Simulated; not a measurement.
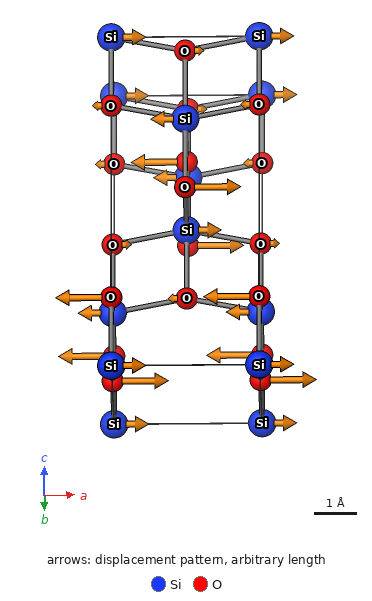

The lowest optical mode of crystalline SiO$_{2}$ (a generated structure), space group I4₁/amd (No. 141), at the zone centre. The orange arrows are the displacements of the atoms (eigenvector over the root of the mass), of arbitrary overall length and sign. A ball-and-stick model of the conventional cell (2 times the calculation's cell), seen from a free direction. Lengths and directions refer to the drawn axes.

Level of theory: DFT PBE, scalar-relativistic, plane waves, PAW.

Input
```yaml
crystal:
  lattice:
    - [-1.763565922, 1.763565922, 4.2593994885]
    - [1.763565922, -1.763565922, 4.2593994885]
    - [1.763565922, 1.763565922, -4.2593994885]
  atoms:
    - { symbol: Si, position: [0.0, 0.0, 0.0] }
    - { symbol: Si, position: [0.75, 0.25, 0.5] }
    - { symbol: O, position: [0.7921574416, 0.7921574416, 0.0] }
    - { symbol: O, position: [0.9578425584, 0.4578425584, 0.5] }
    - { symbol: O, position: [0.5421574416, 0.0421574416, 0.5] }
    - { symbol: O, position: [0.2078425584, 0.2078425584, 0.0] }
basis:
  ecutwfc: 420
kpoints:
  mp_grid: { grid: [10, 10, 10] }
hamiltonian:
  xc: pbe
scf:
  occupations: { method: fixed }
output:
  eigenvalues: true
phonons:
  method: dfpt
  dielectric: true
  rigid_motions: translations
  eigenvectors: true
```

Launched with:
```bash
dft run input.yaml --threads 1 --pin off --max-ram 2560MiB --backend cpu --events-out ev --progress --plain --runs-dir out
```

Frequencies are those without the non-analytic (LO–TO) term.

Q: Is this crystal at a minimum with respect to the drawn distortion?

A: Yes: this softest mode has a real frequency, and so have all others here. That speaks for this wave vector alone: the rest of the zone isn't judged here. This is the E_g mode (doubly degenerate; one member of the set is drawn) at 332 cm⁻¹, the lowest optical level, Raman-active by symmetry. All motion is along a; atoms of one kind move against one another, with no net shift of any sublattice; it mainly bends the O–Si bonds; the kinetic energy is shared as O 70 %, Si 30 %.

Time and hardware: the PBE phonon run behind this took 15 min of wall time on one thread of Intel Xeon Platinum 8259CL (Skylake/Cascade Lake), with a peak memory of 2 GiB. The host was shared, so the time is rough. The program was a development build.
